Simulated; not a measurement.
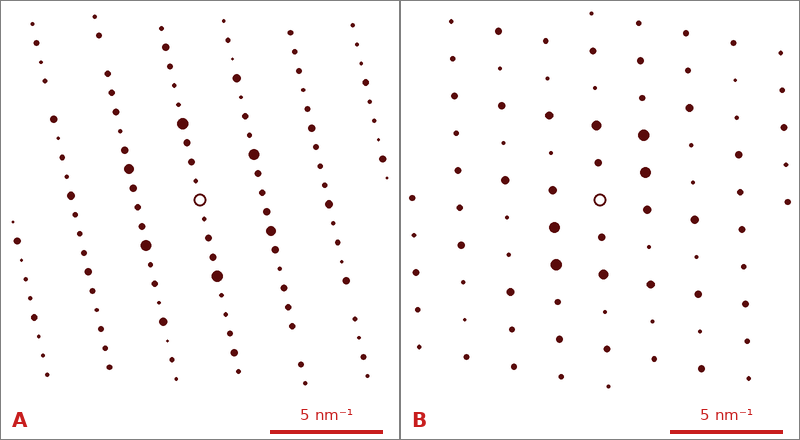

Kinematic electron diffraction patterns (200 kV, B = 0.5 Å², same scale, each along a low-index zone) of two structures of composition Cs2P3, each relaxed at zero pressure with DFT PBE, scalar-relativistic, plane waves, PAW.

The structures (standard cells):
1. R-3m (No. 166), a = 4.108 Å, c = 34.095 Å (hexagonal axes), 15 atoms; generated start, possibly hypothetical
2. R32 (No. 155), a = 7.819 Å, c = 12.523 Å (hexagonal axes), 15 atoms; generated start, possibly hypothetical

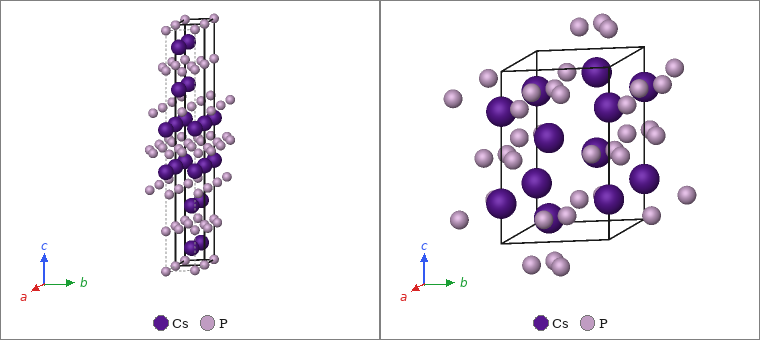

Drawings of the structures 1 to 2, from left to right (each may span several cells).

Which pattern belongs to which structure, and along which zone?

A is structure 1 along [100] or an equivalent direction: oblique net of 0 0 3 (weak) at d = 11.36 Å and 0 -1 1 at d = 3.54 Å, 84.0° apart (some points of this net are extinct or too weak to see). B is structure 2 along [100] or an equivalent direction: oblique net of 0 1 -1 at d = 5.96 Å and 0 1 2 at d = 4.60 Å, 75.6° apart (some points of this net are extinct or too weak to see).

Which structure lies lowest at this level of theory, and by how much?

Structure 2 (R32, 44.21 Å³ an atom) is the lowest of these; structure 1 (R-3m, 33.23 Å³ an atom) lies about 440 meV an atom higher. These are static energies at 0 K; other structures, not shown, may lie lower still.

Timing: of two timed runs behind this (PBE cell relaxation; inputs of 5 atoms), the shorter took 2.5 min of wall time and the longer 3.4 min, on one thread of Arm Neoverse V1. Launch command: `dft run input.yaml --threads 1 --pin off --max-ram 2560MiB --backend cpu --events-out ev --progress --plain --runs-dir out`. The hosts were shared, and the program was a development build.
